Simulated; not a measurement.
# armchair GaN nanoribbon (N = 7, H edges): bands by functional and under strain, part 2 of 4

Wanted: the relaxed geometry and the bands of the armchair GaN nanoribbon (N = 7, H edges).

DFT PBE, plane waves, PAW; relaxation of a wire's period (the session's first sound run).

So far. Step 2 (The relaxed wire): The cell's length comes to 5.571 Å with spin left out.

**3. Bands of the perfect wire**

This step: DFT PBE, plane waves, PAW; channels and complex bands of a perfect wire.

At the relaxed period the Bloch states of the perfect wire are found at each energy: those that move forward count the open channels, and those that decay describe how a disturbance dies away inside the wire itself. An energy step of 0.035 eV is under the 0.039 eV that the program asks for its thermal average at 300 K.

Input file input.yaml:

```yaml
crystal:
  lattice:
    - [19.263, 0.0, 0.0]
    - [0.0, 7.0, 0.0]
    - [0.0, 0.0, 5.5709791535]
  atoms:
    - { symbol: Ga, position: [0.248682936, 0.5, 0.996882281] }
    - { symbol: Ga, position: [0.416565641, 0.5, 0.004163633] }
    - { symbol: Ga, position: [0.583434359, 0.5, 0.004163633] }
    - { symbol: Ga, position: [0.751317064, 0.5, 0.996882281] }
    - { symbol: "N", position: [0.25358717, 0.5, 0.325444854] }
    - { symbol: "N", position: [0.416835904, 0.5, 0.337027532] }
    - { symbol: "N", position: [0.583164096, 0.5, 0.337027532] }
    - { symbol: "N", position: [0.74641283, 0.5, 0.325444854] }
    - { symbol: H, position: [0.207970609, 0.5, 0.417846545] }
    - { symbol: H, position: [0.792029391, 0.5, 0.417846545] }
    - { symbol: Ga, position: [0.333889527, 0.5, 0.504932223] }
    - { symbol: Ga, position: [0.5, 0.5, 0.504000807] }
    - { symbol: Ga, position: [0.666110473, 0.5, 0.504932223] }
    - { symbol: "N", position: [0.332992094, 0.5, 0.837454857] }
    - { symbol: "N", position: [0.5, 0.5, 0.837256828] }
    - { symbol: "N", position: [0.667007906, 0.5, 0.837454857] }
    - { symbol: H, position: [0.178322525, 0.5, 0.859673311] }
    - { symbol: H, position: [0.821677475, 0.5, 0.859673311] }
kpoints:
  mp_grid: { grid: [1, 1, 15] }
  band_path: { path: ["Γ", Z], npoints: 50 }
scf:
  occupations: { method: fermi_dirac, width: 0.05 }
hamiltonian:
  xc: pbe
output:
  transmission:
    e_range: [-2, 2]
    de: 0.035
    kmesh: [1, 1]
    reduced_basis: true
    leads: [[0, 0]]
  dos: { e_range: [-5, 4] }
  write_potential: true
  write_density: true
  volumetric_format: npy
  elf: true
```

Started as:

```sh
$ dft run input.yaml --threads 8 --pin off --max-ram 16384MiB --backend cpu --events-out ev --progress --plain --runs-dir out
```

Numbers of over 12 decimals in the logs are rounded to 6 here.

Output:

```text
[...]
Crystal: 18 atoms, lattice volume = 751.196 Å³
Basis set: ecut = 420 eV, 14681 PW (Γ)
Bands: 83, of which v1, the nominal top of the filled ones, is band 65 counted from 1 (64 counted from 0)
Symmetry: 4 space group operations
[...]
k-points: 8 of 15 (time reversal used)
[...]
SCF iter   1: F=—  HF=-29233.711517 eV  |F-HF|=—  |Δ(HF+E_count)|=         —  Δρ=2.10e-3  dr2=2.66e-2  ethr=1.77e-3  ⟨swp⟩=6.2  Hψ=2913  notcnv=0  defer=8
[...]
SCF iter   8: F=-29233.728485 eV  HF=-29233.728485 eV  |F-HF|=3.63e-8  |Δ(HF+E_count)|=   2.13e-7  Δρ=1.82e-6  dr2=2.04e-8  ethr=7.69e-11  ⟨swp⟩=12.6  Hψ=2816  notcnv=0
SCF 1 converged in 8 iterations: F = -29233.728485 eV  dr2 = 2.04e-8
[...]
NSCF: frozen V_eff on 51 k-points
transmission: 7 of 42 steps passed
transmission: 14 of 42 steps passed
[...]
transmission: 42 of 42 steps passed
WARN: The output density's exchange-correlation potential varies sharply where the density is thin. Do not read a vacuum level from v_tot or v_xc, or from such a field of the output density. On a cell that repeats whose density bears no net charge and no dipole along the vacuum's axis use v_es (v_loc + v_h of the components); under efield.dipole_correction with no amplitude use v_es + v_field, which holds any externa [...]
Second SCF, for the conductance: iteration 1, dr2 2.337e-8 eV
Second SCF, for the conductance: iteration 2, dr2 7.715e-9 eV
transmission: 7 of 42 steps passed
transmission: 14 of 42 steps passed
[...]
transmission: 42 of 42 steps passed
SCF converged after 8 iterations
Free energy (F): -29233.728485 eV
[...]
Internal energy: -29233.728485 eV  (E = F + TS)
E sigma→0 (E₀):  -29233.728485 eV
Fermi energy:    -0.803996 eV
[...]
--- Band table (eV; the first three rows and the last of 8) ---
  k-point 0: bands = [... 61 lower, -2.5349, -2.3465, -2.1759, -2.1392, 0.4835, 1.5289, 2.3781, 2.4078, ... 14 higher]
  k-point 1: bands = [... 61 lower, -2.5323, -2.3813, -2.2025, -2.1517, 0.5300, 1.5383, 2.3773, 2.4059, ... 14 higher]
  k-point 2: bands = [... 61 lower, -2.5253, -2.4815, -2.2794, -2.1888, 0.6607, 1.5702, 2.3734, 2.3980, ... 14 higher]
  k-point 7: bands = [... 61 lower, -3.1130, -2.7916, -2.6449, -2.4625, 1.9128, 2.1774, 2.2609, 2.2718, ... 14 higher]
--- Transmission ---
  basis      : 1183 plane waves across, 7 finite elements along
  points     : 1, standing for a mesh of 1 x 1
  filling    : by a second SCF (2 iterations) under fermi_dirac of width 0.025852 eV on a mesh of 1 x 1 x 18, whose Fermi level is -0.817370 eV
  energies   : 115 from -2.000000 to 1.990000 eV about the Fermi level, 0.035000 eV apart; the leads are filled to 0.000000 eV, and channels, transmission and decay are at -0.005000 eV
  crystal 0  : N7H4Ga7, at the sites [0, 0], period 5.5710 Å: whole cells are its period
    offset         : up to 0.0000 Å between an atom of the period and one for which it stands
    filled         : 0.4 meV over the level at which it is neutral
    channels       : 0.000000e0 a spin
    conductance    : 1.2440e-8 S/m² at 300 K; may be off by some 0.4 % by where its bands' edges are placed, 0.5 % from the distance to neutral
    slowest decay  : 0.2926 /Å at (0.0000, 0.0000)
```

Elapsed: 9.3 min, on 8 threads of Arm Neoverse V2, shared host; peak memory 3.9 GiB; 43 min of CPU time.

In the SCF lines HF is the Harris–Foulkes energy and dr2 the Hartree energy of the density residual, in eV; the loop may stop once dr2 is under the threshold and the program's other checks hold. Hψ counts applications of the Hamiltonian.

Numbers from this step:

```yaml
channels_at_the_energy_nearest_the_fermi_level_one_spin: 0
conductance_of_the_lead_as_this_run_defines_it: 2.16e-22 G₀
slowest_decay_in_the_lead_at_the_energy_nearest_the_fermi_level: 0.2926 Å⁻¹
band_gap: 2.623 eV
```

Open channels of the lead, one spin against energy, zero at the Fermi level:

| energy (eV) | open channels of the lead, one spin |
| --- | --- |
| -2.000 | 5 |
| -1.790 | 3 |
| -1.615 | 3 |
| -1.405 | 2 |
| -1.195 | 0 |
| -0.985 | 0 |
| -0.810 | 0 |
| -0.600 | 0 |
| -0.390 | 0 |
| -0.215 | 0 |
| -0.005 | 0 |
| 0.205 | 0 |
| 0.415 | 0 |
| 0.590 | 0 |
| 0.800 | 0 |
| 1.010 | 0 |
| 1.185 | 0 |
| 1.395 | 1 |
| 1.605 | 1 |
| 1.815 | 1 |

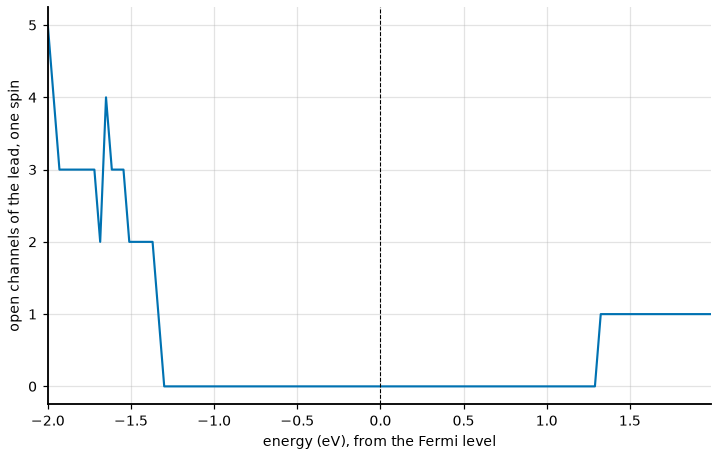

Open channels of the lead, one spin against energy.

The slowest values at each energy, most degenerate partners merged, listed up to 1.5 1/Å. Table of Im kz of the slowest decaying states by energy, zero at the Fermi level:

```
energy (eV)  decay 1 (Å⁻¹)  decay 2 (Å⁻¹)  decay 3 (Å⁻¹)  decay 4 (Å⁻¹)
    -2.0000          0.285          0.325          0.339          0.390
    -1.7550         0.0912          0.255          0.283          0.303
    -1.5100         0.0561          0.175          0.329          0.361
    -1.2650          0.138          0.160          0.198          0.222
    -0.9850          0.257          0.264          0.270          0.370
    -0.7400          0.277          0.313          0.327          0.382
    -0.4950          0.290          0.345          0.373          0.391
    -0.2500          0.295          0.369          0.397          0.400
    -0.0050          0.293          0.387          0.400          0.401
     0.2400          0.282          0.399          0.400          0.401
     0.4850          0.263          0.396          0.399          0.401
     0.7650          0.227          0.391          0.394          0.397
     1.0100          0.176          0.385          0.387          0.390
     1.2550         0.0732          0.376          0.379          0.380
     1.5000          0.366          0.367          0.368          0.412
     1.7450          0.349          0.353          0.355          0.404
```

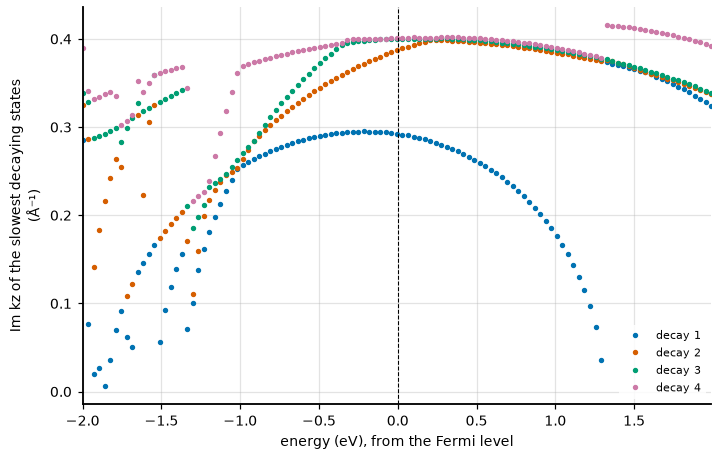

Im kz of the slowest decaying states against energy.

The electronic bands at the labelled points (eV, zero at the Fermi level):

```csv
point,band 62,band 63,band 64,band 65,band 66,band 67,band 68,band 69
Γ,-1.73,-1.54,-1.37,-1.34,1.29,2.33,3.18,3.21
Z,-2.38,-1.96,-1.87,-1.66,2.83,2.88,3.06,3.11
```

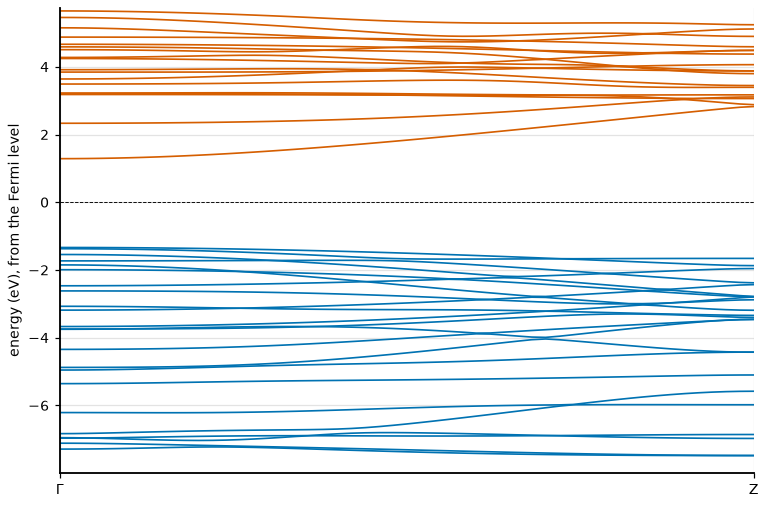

Electronic bands along the path; lines of filled and empty bands in two colours.

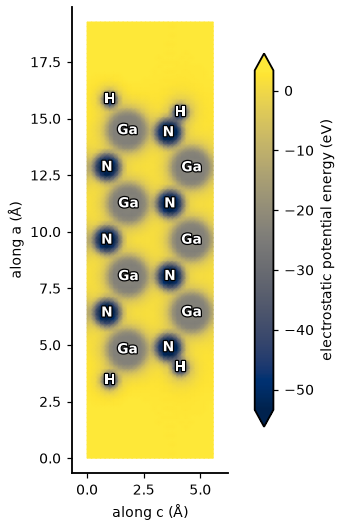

Electrostatic potential energy in the ca plane at fractional y = 0.500, with atoms of Ga and N and H within 0.2 Å of it. With pseudopotentials it is smooth inside the atoms' cores, unlike the true potential. The map starts off the cell's origin, so that atoms lie inside it.

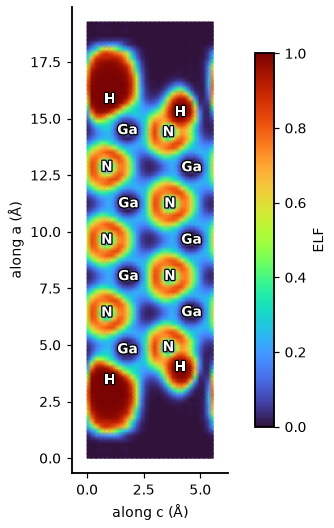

ELF in the ca plane at fractional y = 0.500, with atoms of Ga and N and H within 0.2 Å of it. It is the smooth field of the valence electrons, not physical close to the nuclei. The map starts off the cell's origin, so that atoms lie inside it.

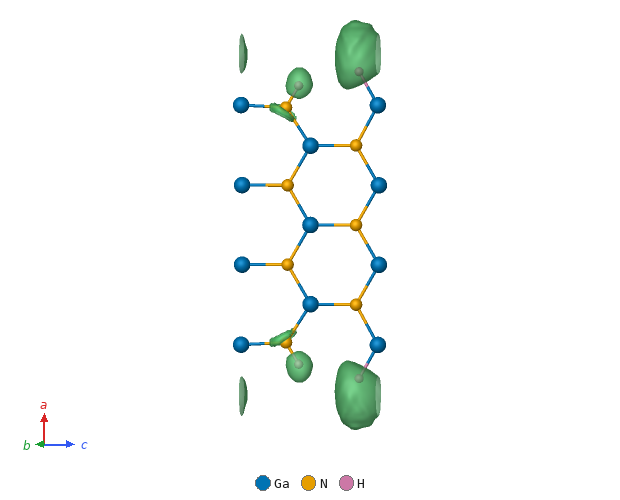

Surface of ELF = 0.85.

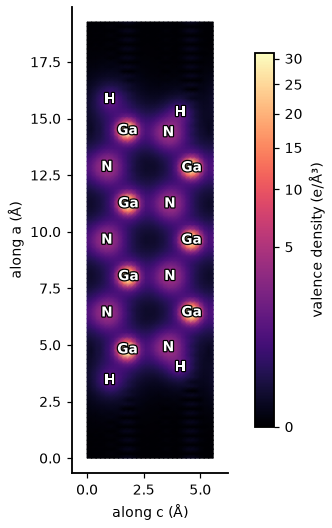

Valence density in the ca plane at fractional y = 0.500, with atoms of Ga and N and H within 0.2 Å of it. It is the smooth field of the valence electrons, not physical close to the nuclei. The map starts off the cell's origin, so that atoms lie inside it. The colour scale is stretched toward low values.

By hand: a barrier of this wire, of length L, would pass T ∝ exp(−2κL) at this energy; with κ = 0.293 Å⁻¹ one decade takes ln 10 / (2κ) = 3.93 Å.

At the computed energy nearest the Fermi level there are 0 channels a spin, and the thermal average gives 2.2e-22 G₀; the gap is 2.62 eV.

**4. Levels at the same atoms, level LDA, cutoff 420 eV**

This step: DFT LDA, plane waves, PAW; bands of a perfect wire at the PBE geometry.

The atoms stay at the PBE geometry and the functional changes. At fixed atoms LDA and the gradient-corrected functionals usually give like bands; this run checks that. Against the first PBE run of this kind, the mesh along the wire has 11 points against 15.

input.yaml: that of step 3 with these lines changed.

```diff
@@ -25,3 +25,3 @@
 kpoints:
-  mp_grid: { grid: [1, 1, 15] }
+  mp_grid: { grid: [1, 1, 11] }
   band_path: { path: ["Γ", Z], npoints: 50 }
@@ -30,14 +30,2 @@
 hamiltonian:
-  xc: pbe
-output:
-  transmission:
-    e_range: [-2, 2]
-    de: 0.035
-    kmesh: [1, 1]
-    reduced_basis: true
-    leads: [[0, 0]]
-  dos: { e_range: [-5, 4] }
-  write_potential: true
-  write_density: true
-  volumetric_format: npy
-  elf: true
+  xc: lda
```

Output:

```text
[...]
Crystal: 18 atoms, lattice volume = 751.196 Å³
Basis set: ecut = 420 eV, 14681 PW (Γ)
Bands: 83, of which v1, the nominal top of the filled ones, is band 65 counted from 1 (64 counted from 0)
Symmetry: 4 space group operations
[...]
k-points: 6 of 11 (time reversal used)
[...]
SCF iter   1: F=—  HF=-28629.299862 eV  |F-HF|=—  |Δ(HF+E_count)|=         —  Δρ=7.43e-3  dr2=4.43e-1  ethr=1.77e-3  ⟨swp⟩=6.3  Hψ=2160  notcnv=0  defer=16
[...]
SCF iter   9: F=-28629.192745 eV  HF=-28629.192745 eV  |F-HF|=1.13e-8  |Δ(HF+E_count)|=   1.31e-7  Δρ=2.45e-6  dr2=5.01e-8  ethr=7.69e-11  ⟨swp⟩=12.3  Hψ=1875  notcnv=0
SCF 1 converged in 9 iterations: F = -28629.192745 eV  dr2 = 5.01e-8
[...]
SCF converged after 9 iterations
Free energy (F): -28629.192745 eV
[...]
Internal energy: -28629.192745 eV  (E = F + TS)
E sigma→0 (E₀):  -28629.192745 eV
Fermi energy:    -1.058095 eV
[...]
--- Band table (eV; the first three rows and the last of 6) ---
  k-point 0: bands = [... 61 lower, -2.8174, -2.6157, -2.4429, -2.4071, 0.2444, 1.3141, 2.0017, 2.0349, ... 14 higher]
  k-point 1: bands = [... 61 lower, -2.8124, -2.6820, -2.4936, -2.4310, 0.3291, 1.3273, 2.0003, 2.0317, ... 14 higher]
  k-point 2: bands = [... 61 lower, -2.8653, -2.8016, -2.6337, -2.5010, 0.5578, 1.3820, 1.9925, 2.0132, ... 14 higher]
  k-point 5: bands = [... 61 lower, -3.3723, -3.0982, -2.9068, -2.7401, 1.6213, 1.8804, 1.9600, 1.9692, ... 14 higher]
```

It took 30 s on 8 threads; peak memory 3.8 GiB; 4 min of CPU time.

Numbers from this step:

```yaml
band_gap: 2.651 eV
```

Electronic bands along the path, in eV, zero at the Fermi level:

| point | band 62 | band 63 | band 64 | band 65 | band 66 | band 67 | band 68 | band 69 |
| --- | --- | --- | --- | --- | --- | --- | --- | --- |
| Γ | -1.76 | -1.56 | -1.38 | -1.35 | 1.30 | 2.37 | 3.06 | 3.09 |
| Z | -2.42 | -1.99 | -1.90 | -1.68 | 2.83 | 2.90 | 2.93 | 3.05 |

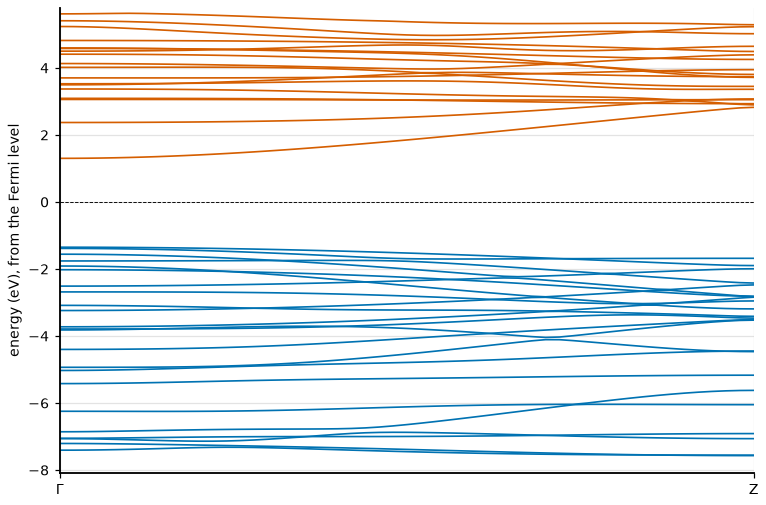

Electronic bands along the path; lines of filled and empty bands in two colours.

The gap is 2.65 eV, against 2.62 eV under PBE at the relaxed period.

**5. Levels at the same atoms, level PBEsol, cutoff 420 eV**

This step: DFT PBEsol, plane waves, PAW; bands of a perfect wire at the PBE geometry.

The atoms stay at the PBE geometry and the functional changes. At fixed atoms LDA and the gradient-corrected functionals usually give like bands; this run checks that. Against the first PBE run of this kind, the mesh along the wire has 11 points against 15.

input.yaml: that of step 4 with these lines changed.

```diff
@@ -30,2 +30,2 @@
 hamiltonian:
-  xc: lda
+  xc: pbesol
```

Output:

```text
[...]
Crystal: 18 atoms, lattice volume = 751.196 Å³
Basis set: ecut = 420 eV, 14681 PW (Γ)
Bands: 83, of which v1, the nominal top of the filled ones, is band 65 counted from 1 (64 counted from 0)
Symmetry: 4 space group operations
[...]
k-points: 6 of 11 (time reversal used)
[...]
--- Band table (eV; the first three rows and the last of 6) ---
  k-point 0: bands = [... 61 lower, -2.6018, -2.4099, -2.2377, -2.2001, 0.4667, 1.5374, 2.2979, 2.3304, ... 14 higher]
  k-point 1: bands = [... 61 lower, -2.5970, -2.4752, -2.2877, -2.2237, 0.5529, 1.5525, 2.2968, 2.3274, ... 14 higher]
  k-point 2: bands = [... 61 lower, -2.6560, -2.5862, -2.4262, -2.2928, 0.7849, 1.6121, 2.2899, 2.3098, ... 14 higher]
  k-point 5: bands = [... 61 lower, -3.1546, -2.8806, -2.6945, -2.5282, 1.8606, 2.1811, 2.2058, 2.2299, ... 14 higher]
[key lines of the parts left out:]
SCF converged after 9 iterations
Free energy (F): -28915.857710 eV
Fermi energy:    -0.843270 eV
```

It took 31 s on 8 threads; peak memory 3.8 GiB.

The electronic bands at the labelled points (eV, zero at the Fermi level):

```
point  band 62  band 63  band 64  band 65  band 66  band 67  band 68  band 69
    Γ    -1.76    -1.57    -1.39    -1.36     1.31     2.38     3.14     3.17
    Z    -2.41    -1.99    -1.90    -1.68     2.86     2.92     3.02     3.13
```

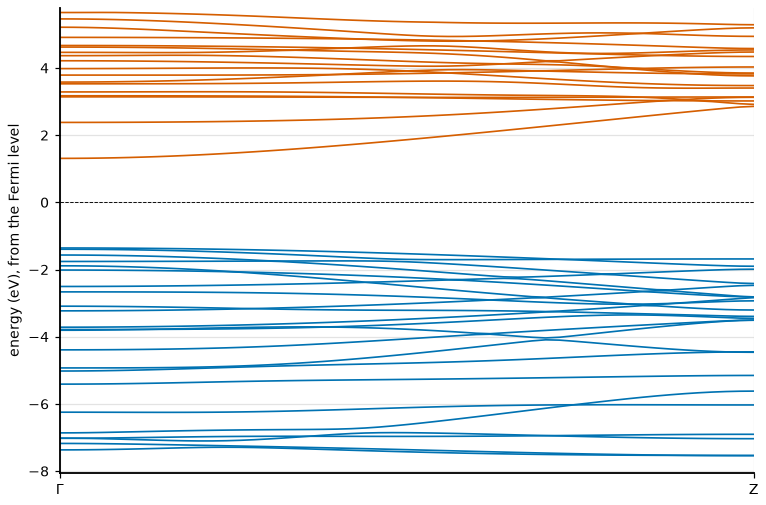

Electronic bands along the path; lines of filled and empty bands in two colours.

The gap is 2.67 eV, against 2.62 eV under PBE at the relaxed period.

**6. Levels at the same atoms, level r2SCAN, cutoff 500 eV**

This step: DFT r2SCAN, plane waves, PAW; bands of a perfect wire at the PBE geometry.

The atoms stay at the PBE geometry and the functional changes. r2SCAN also reads the kinetic-energy density; it often gives larger moments and wider gaps than PBE, at a higher cost. Against the first PBE run of this kind, the cutoff is 500 eV against 420 and the mesh along the wire has 11 points against 15.

input.yaml: that of step 5 with these lines changed.

```diff
@@ -30,2 +30,2 @@
 hamiltonian:
-  xc: pbesol
+  xc: r2scan
```

Output:

```text
[...]
Crystal: 18 atoms, lattice volume = 751.196 Å³
Basis set: ecut = 500 eV, 19055 PW (Γ), exchange–correlation on 576×216×180 points (64 copies of the dense FFT grid, shifted against one another)
Bands: 83, of which v1, the nominal top of the filled ones, is band 65 counted from 1 (64 counted from 0)
Symmetry: 4 space group operations
[...]
k-points: 6 of 11 (time reversal used)
[...]
--- Band table (eV; the first three rows and the last of 6) ---
  k-point 0: bands = [... 61 lower, -2.8112, -2.6232, -2.4490, -2.4118, 0.6649, 1.7709, 2.6190, 2.6473, ... 14 higher]
  k-point 1: bands = [... 61 lower, -2.8067, -2.6880, -2.4985, -2.4355, 0.7528, 1.7908, 2.6169, 2.6426, ... 14 higher]
  k-point 2: bands = [... 61 lower, -2.8678, -2.7969, -2.6360, -2.5048, 0.9903, 1.8633, 2.6069, 2.6208, ... 14 higher]
  k-point 5: bands = [... 61 lower, -3.3669, -3.0940, -2.9065, -2.7418, 2.1186, 2.4827, 2.5138, 2.5758, ... 14 higher]
[key lines of the parts left out:]
SCF converged after 8 iterations
Free energy (F): -29291.646397 eV
Fermi energy:    -0.849759 eV
```

Run time: 53 s. Hardware: 8 threads; peak memory 5.7 GiB.

The electronic bands at the labelled points (eV, zero at the Fermi level):

| point | band 62 | band 63 | band 64 | band 65 | band 66 | band 67 | band 68 | band 69 |
| --- | --- | --- | --- | --- | --- | --- | --- | --- |
| Γ | -1.96 | -1.77 | -1.60 | -1.56 | 1.51 | 2.62 | 3.47 | 3.50 |
| Z | -2.62 | -2.20 | -2.11 | -1.89 | 3.16 | 3.19 | 3.33 | 3.45 |

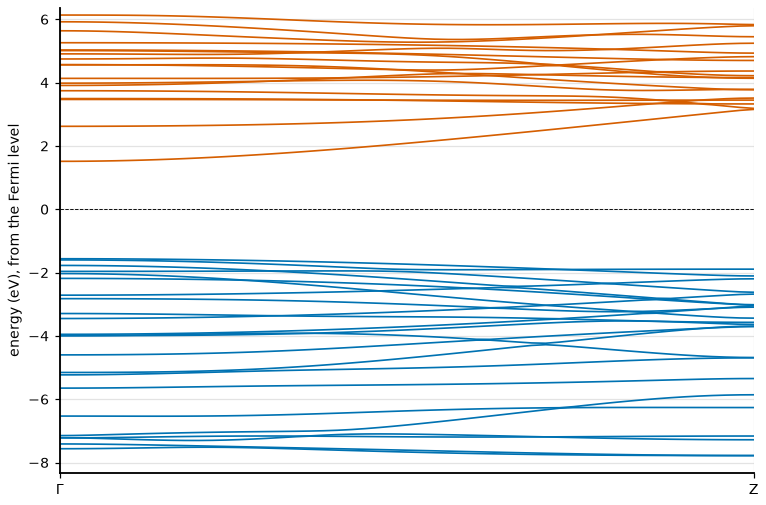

Electronic bands along the path; lines of filled and empty bands in two colours.

The gap is 3.08 eV, against 2.62 eV under PBE at the relaxed period.

(Part 2 of 4 ends here.)

[Logs are printed without paths, hosts, clocks, repeated set-up lines and the standing remarks that a program may print on its own settings, such as how far it seeks lower states.]

[Hosts, paths, dates, database ids (printed as entryN), source tags and the programs' standing remarks are cut or masked in the printed files.]
